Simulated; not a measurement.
A series of calculations on Hf₁₂H

### Relaxation

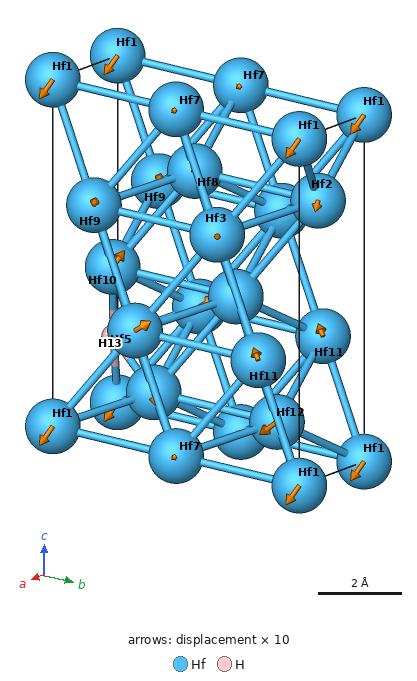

A relaxation of a defect cell of composition Hf₁₂H. The starting structure is drawn; orange arrows show the displacements, magnified 10 times.

The picture is a ball-and-stick view of the cell of the calculation, reduced to other axes, seen slightly off an axis. Lengths and directions refer to the drawn axes.

It is an interstitial H in hcp Hf. The run prepares the start of a later molecular dynamics calculation, from a guessed geometry.

Theory: DFT PBE, scalar-relativistic, plane waves, PAW.

The input:
```yaml
accuracy: low
crystal:
  lattice:
    - [6.4, 0.0, 0.0]
    - [-4.8, 8.313844, 0.0]
    - [0.0, 0.0, 5.0624]
  atoms:
    - { symbol: Hf, position: [0.0, 0.0, 0.0] }
    - { symbol: Hf, position: [0.1666667, 0.2222222, 0.5] }
    - { symbol: Hf, position: [0.0, 0.3333333, 0.0] }
    - { symbol: Hf, position: [0.1666667, 0.5555556, 0.5] }
    - { symbol: Hf, position: [0.0, 0.6666667, 0.0] }
    - { symbol: Hf, position: [0.1666667, 0.8888889, 0.5] }
    - { symbol: Hf, position: [0.5, 0.0, 0.0] }
    - { symbol: Hf, position: [0.6666667, 0.2222222, 0.5] }
    - { symbol: Hf, position: [0.5, 0.3333333, 0.0] }
    - { symbol: Hf, position: [0.6666667, 0.5555556, 0.5] }
    - { symbol: Hf, position: [0.5, 0.6666667, 0.0] }
    - { symbol: Hf, position: [0.6666667, 0.8888889, 0.5] }
    - { symbol: H, position: [0.8346787, 0.7846156, 0.7477759] }
basis:
  ecutwfc: 420.0
kpoints:
  mp_grid: { grid: [3, 2, 3] }
hamiltonian:
  xc: pbe
scf:
  occupations: { method: fermi_dirac, width: 0.1 }
  lower_state_search: "off"
relax:
  f_tol: 0.08
  max_steps: 25
  adjacent_minimum: "off"
```

Launched with:
```bash
dft run input.yaml --threads 4 --pin off --max-ram 10240MiB --backend cpu --events-out ev --progress --plain --runs-dir out
```

> Describe the change and its energy.

The largest moves, 0.060 Å, are those of Hf1 and Hf12. Hf1 goes along [2 −2 −3]. Largest moves by element: Hf 0.060 Å, H 0.053 Å. The cell doesn't change. Near-neighbour distances that change, for instance: Hf10–Hf12 3.200 → 3.302 Å, Hf12–H13 2.193 → 2.271 Å, Hf1–Hf11 3.200 → 3.270 Å, Hf1–H13 2.199 → 2.267 Å. Among the angles between lasting bonds that change: Hf1–H13–Hf12 91.0° → 86.9°, Hf6–H13–Hf11 176.9° → 179.5°, Hf10–H13–Hf12 91.3° → 93.6°. The energy falls by 59.0 meV per cell of the calculation in 2 accepted moves (3 points after the start). Largest force component: 0.41 eV/Å at the start, 0.077 eV/Å at the end. The line search rejected the trial step at point 1 of the run, counted from 0. Cost: 36 s on 4 threads of Intel(R) Xeon(R) Platinum 8375C CPU @ 2.90GHz (Ice Lake) (shared host), peak memory 1.4 GiB.

Limits of the set-up: the k-point mesh may be coarse for a cell with partly filled bands; the program's low-accuracy preset was used; the periodic images lie only 5.1 Å apart, so the values are limited by the cell's size.

### Dynamics

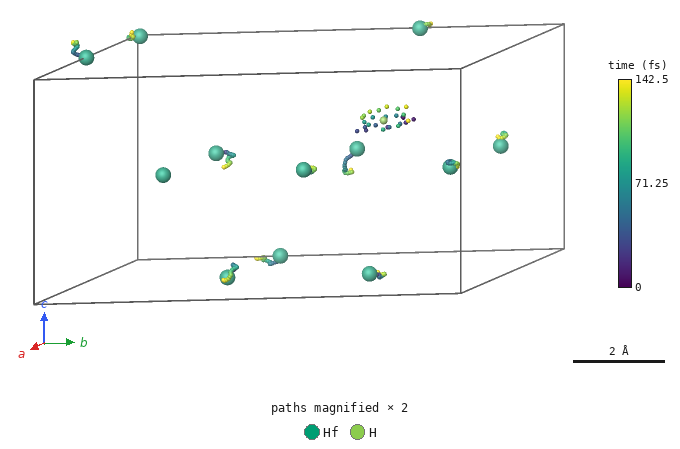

Molecular dynamics of Hf with an interstitial H (13 atoms in the cell), 142 fs long. Dots mark each atom's position at evenly spaced times, coloured by time; spheres stand at the starting positions. The excursions are magnified 2 times. Seen slightly off an axis in the simulation cell.

These are results of an electronic-structure code, DFT PBE, scalar-relativistic, plane waves, PAW, not measurements. Set-up: plane-wave cutoff 420 eV; k-point mesh 3 × 2 × 3; Fermi-Dirac smearing 0.1 eV; low-accuracy preset; Langevin thermostat (NVT); set temperature 600 K; time step 0.75 fs; friction 0.02 per fs.

> What do the traces tell about the motion?

Root-mean-square distances from the starting positions over the second half, with the common drift of all atoms taken out: H 0.25 Å, Hf 0.17 Å. The run lasts only 142 fs, too short to tell vibration from diffusion. Over the second half the temperature averages 490 K (spread ±88 K). The potential energy in the second half lies on average 70.6 meV per atom above the first frame.

Limits of the set-up: the k-point mesh may be coarse for a cell with partly filled bands; the program's low-accuracy preset was used; the periodic images lie only 5.1 Å apart, so the values are limited by the cell's size.

Cost: 28 min on 4 threads of Intel(R) Xeon(R) Platinum 8375C CPU @ 2.90GHz (Ice Lake), with other jobs on the host, peak memory 2 GiB.

### Dynamics

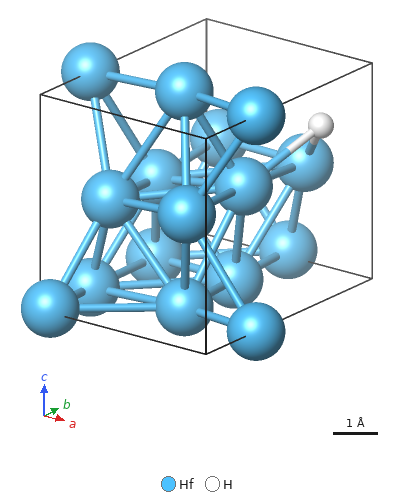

Starting frame of a dynamics run of Hf with an interstitial H (13 atoms in the cell). It starts from the last geometry of an earlier run, with fresh velocities. Style: ball-and-stick. Shown: the simulation cell, slightly off an axis. Bonds to atoms that aren't drawn are left out.

The calculation used DFT PBE, scalar-relativistic, plane waves, PAW.

Input
```yaml
accuracy: low
crystal:
  lattice:
    - [6.4, 0.0, 0.0]
    - [-4.8, 8.313844, 0.0]
    - [0.0, 0.0, 5.0624]
  atoms:
    - { symbol: Hf, position: [0.05054553, 0.00861695, 0.0152825] }
    - { symbol: Hf, position: [0.18433531, 0.23792747, 0.46957326] }
    - { symbol: Hf, position: [-0.00414098, 0.30547208, -0.00216665] }
    - { symbol: Hf, position: [0.15508379, 0.54487108, 0.45285505] }
    - { symbol: Hf, position: [0.01231846, 0.67768136, 0.01113439] }
    - { symbol: Hf, position: [0.18559382, 0.89230579, 0.52201344] }
    - { symbol: Hf, position: [0.50547972, -0.01262628, 0.03687918] }
    - { symbol: Hf, position: [0.66588227, 0.21657757, 0.50483614] }
    - { symbol: Hf, position: [0.53297735, 0.33512491, 0.00655441] }
    - { symbol: Hf, position: [0.6687238, 0.55639176, 0.51567596] }
    - { symbol: Hf, position: [0.49430327, 0.67324593, 0.00826992] }
    - { symbol: Hf, position: [0.68447611, 0.90707207, 0.50606437] }
    - { symbol: H, position: [0.87471755, 0.81675312, 0.74850001] }
basis:
  ecutwfc: 420.0
kpoints:
  mp_grid: { grid: [3, 2, 3] }
hamiltonian:
  xc: pbe
scf:
  occupations: { method: fermi_dirac, width: 0.1 }
  lower_state_search: "off"
md:
  timestep: 0.75
  n_steps: 200
  ensemble: nve
  temperature: 840.0
  initial_velocities: maxwell_boltzmann
  seed: 887551
```

Command:
```bash
dft run input.yaml --threads 4 --pin off --max-ram 10240MiB --backend cpu --events-out ev --progress --plain --runs-dir out
```

What does the trajectory do?

The mean temperature in the second half is 736 K (standard deviation 58 K). The potential energy in the second half lies on average 12.4 meV per atom above the first frame. Root-mean-square distances from the starting positions over the second half, with the common drift of all atoms taken out: H 0.36 Å, Hf 0.30 Å. The run lasts only 150 fs, too short to tell vibration from diffusion.

Along the run (each row but the first and the last is the mean over the interval that it begins):

```
time (fs)  potential energy (meV/atom)  T (K)
      0.0                          0.0    840
     15.0                          3.1    814
     30.0                         11.9    740
     45.0                         14.9    715
     60.0                         16.4    703
     75.0                         13.2    730
     90.0                          6.3    787
    105.0                          7.1    781
    120.0                         10.8    750
    135.0                         24.0    639
    150.0                         26.6    617
```

The paths of the atoms:

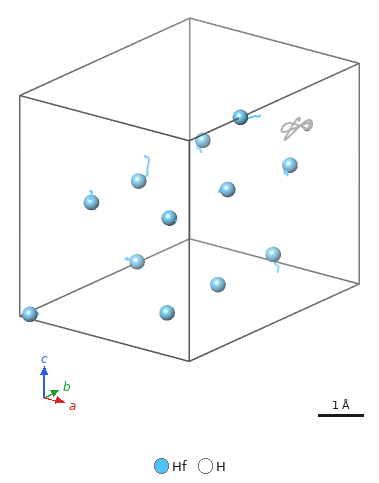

Limits of the set-up: the k-point mesh may be coarse for a cell with partly filled bands; the program's low-accuracy preset was used; the periodic images lie only 5.1 Å apart, so the values are limited by the cell's size.
